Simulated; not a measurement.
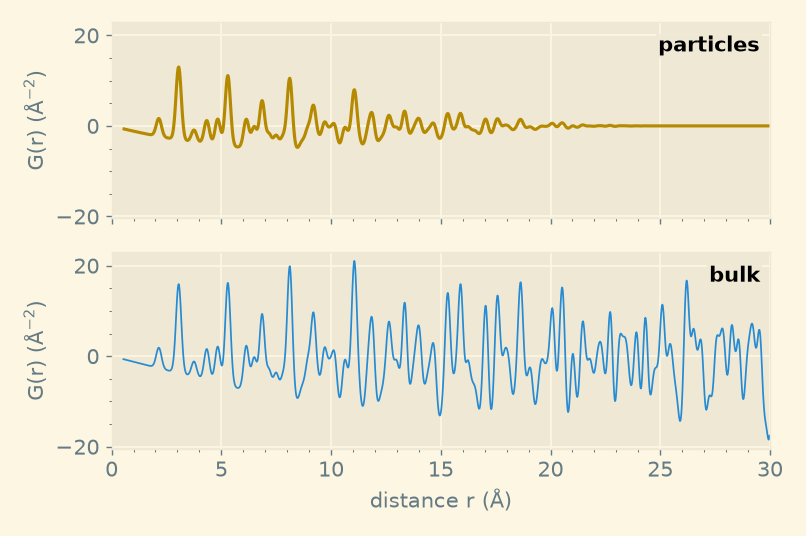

Computed X-ray G(r), with each pair weighted by the product of the atomic numbers (X-ray weights at Q = 0) and a uniform peak width σ = 0.12 Å, for spherical particles of MoN with the bulk structure: the bulk G(r) is multiplied by the envelope of a sphere of diameter D, 1 − 3r/2D + r³/2D³, with no surface relaxation. The number density is 0.0982 atoms per Å³. It is based on coordinates from a relaxation with DFT, PAW plane waves, pbe; the starting structure was generated, so it need not be a known form of this composition.

Q: How large are the particles?

A: About 25 Å (2.5 nm): the signal is half of the bulk amplitude at r ≈ 8.7 Å and vanishes at r = D, fading from view somewhat earlier.

Q: Roughly how many atoms does one particle hold?

A: About 800 (number density 0.0982 Å⁻³ times πD³/6).

Timing: the run behind this (8 atoms in its input) took 30 s (wall time) on 2 threads of Intel Xeon 6975P-C (Granite Rapids). The host was shared with other jobs. The program was a development build.
